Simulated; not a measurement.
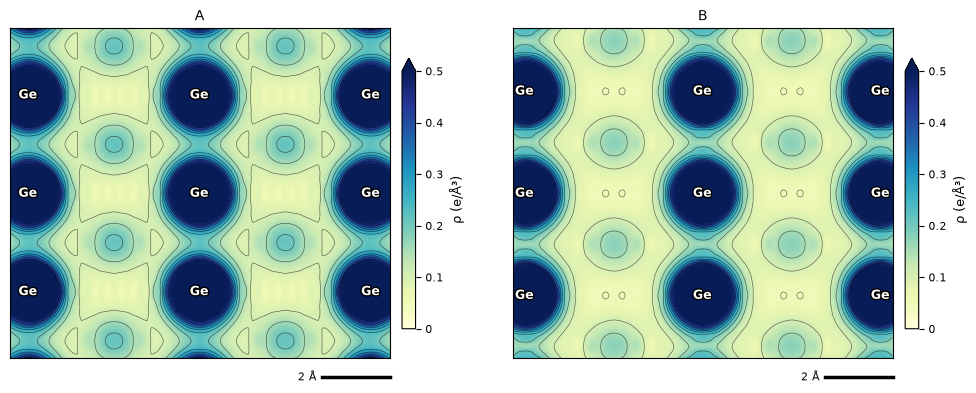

Ge. The valence electron density of two cells that differ in size, on the (100) plane of each (indices in the axes of the calculation cell), at one length scale and on one colour scale: B has 24.2 Å³ an atom and A 21.6.

These are results of an electronic-structure code, DFT, BLYP, plane waves (420 eV) with PAW, scalar-relativistic, not measurements.

In a PAW calculation such maps are meaningful between the atoms, not at the nuclei.

The larger cell:

```
CELL_PARAMETERS angstrom
5.26559 0.00000 0.00000
-2.63279 4.56013 0.00000
0.00000 0.00000 3.02136
ATOMIC_POSITIONS crystal
Ge 0.00000 0.00000 0.00000
Ge 0.33333 0.66667 0.50000
Ge 0.66667 0.33333 0.50000
```

The smaller cell: a = 5.070 Å, b = 5.070 Å, c = 2.909 Å, α = 90.00°, β = 90.00°, γ = 120.00°.

**What does the compression do to the bonding and the properties?**

From the larger cell to the smaller, the shortest Ge–Ge contact goes from 3.02 to 2.91 Å, and the density at its midpoint from 0.15 to 0.22 e/Å³; the pressure goes from −4.3 to −0.1 GPa.

Time and hardware: of two timed runs behind this (BLYP equation of state; inputs of 3 atoms), the shorter took 8.2 s of wall time and the longer 11 s, on 2 threads of Arm Neoverse N1. The hosts were shared with other jobs. The program was a development build.
